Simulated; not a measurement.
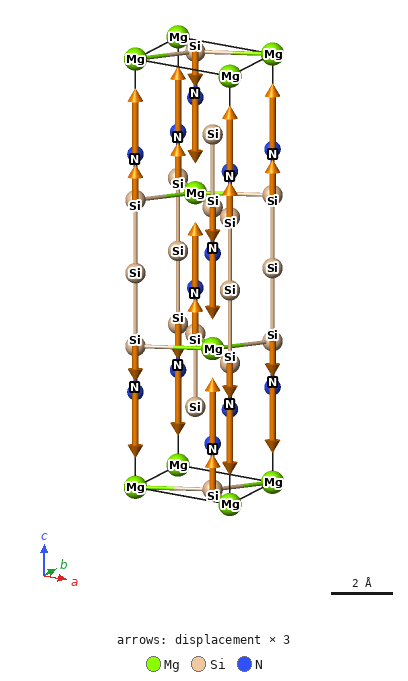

This is a relaxation of a crystal of MgSi3N2 (a generated structure, set up in R-3m) (coarse preliminary run). The starting structure is drawn; orange arrows show the displacements (the part carried along by the change of the cell is left out), 3 times their true length.

The picture is a ball-and-stick view of the conventional cell (3 times the calculation's cell), seen slightly off an axis. Lengths and directions refer to the drawn axes.

Computed with an electronic-structure code, DFT PBE, scalar-relativistic, plane waves, PAW. Settings: plane-wave cutoff 420 eV; k-point mesh 6 × 6 × 6; occupations gaussian; smearing width 0.1 eV; no spin polarisation; cell and atoms relaxed; force threshold 0.04 eV/Å; at most 70 steps.

Atoms of which element are displaced furthest, and by how much?

Nitrogen: up to 0.74 Å, against 0.40 Å for silicon.

What happened in the run?

Over 7 accepted moves (8 points after the start) the energy falls by 481 meV per atom. Largest force component: 6.4 eV/Å at the start, 0.013 eV/Å at the end. The pressure goes from 10.93 to −0.03 GPa. At 1 point the geometry stayed and the basis and grid were re-selected for the new cell (energy shift of 0.2 meV per atom at most each time). The largest moves relative to the cell, 0.74 Å, are those of N atoms. By element the largest moves are N 0.74 Å, Si 0.40 Å. Mg stays in place. The volume changes by −9.9 %, with a = b 4.657 → 4.768 Å (+2.4 %), c 14.409 → 12.384 Å (−14.1 %). Among the contacts that change: Mg–N 3.203 → 2.010 Å, N–Si 1.543 → 1.667 Å, Mg–Si 2.689 → 2.789 Å, Si–Si 2.459 → 2.515 Å. New near contacts form: Mg–N (3.20 → 2.01 Å). Bond angles that change, for instance: Mg–Si–Si 88.8° → 80.7°, Mg–Si–N 91.2° → 99.3°, Si–Mg–Si 120.0° → 117.4°. The space group stays R-3m (No. 166). The run took 71 s on 1 thread of AMD EPYC (Zen 3), with other jobs on the host, peak memory 0.43 GiB.
